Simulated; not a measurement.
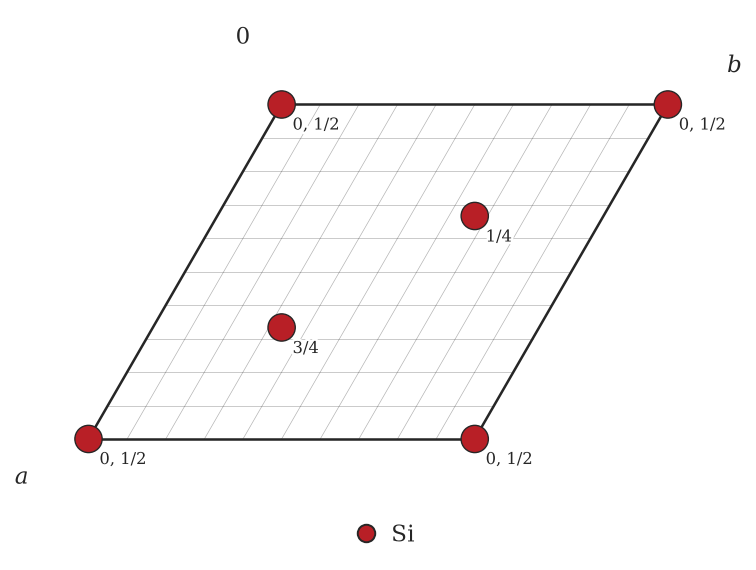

Plan of a unit cell projected along c (a down the page, b across); the numbers are heights as fractions of c, and atoms on the cell's edges are repeated. The grid marks tenths of a and b. Source: the input geometry of an electronic-structure calculation (not necessarily at equilibrium); the starting structure was generated, so it need not be a known form of this composition. Symmetry computed with spglib at a tolerance of 0.002 Å; standard conventional cell.

a = 2.684 Å, b = 2.684 Å, c = 8.904 Å, α = 90.00°, β = 90.00°, γ = 120.00°.

### What does the cell contain?

4 Si: Si, Z = 4.

### Which space group?

No. 194, P6₃/mmc, primitive hexagonal.

### Give the fractional coordinates of all atoms, to two places.

| atom | x | y | z |
| --- | --- | --- | --- |
| Si | 0.00 | 0.00 | 0.00 |
| Si | 0.00 | 0.00 | 0.50 |
| Si | 0.33 | 0.67 | 0.25 |
| Si | 0.67 | 0.33 | 0.75 |

Timing: the calculation behind this (4 atoms in its input) took 2.5 s of wall time on 2 threads of Arm Neoverse V1. The host was shared with other jobs. The program was a development build.
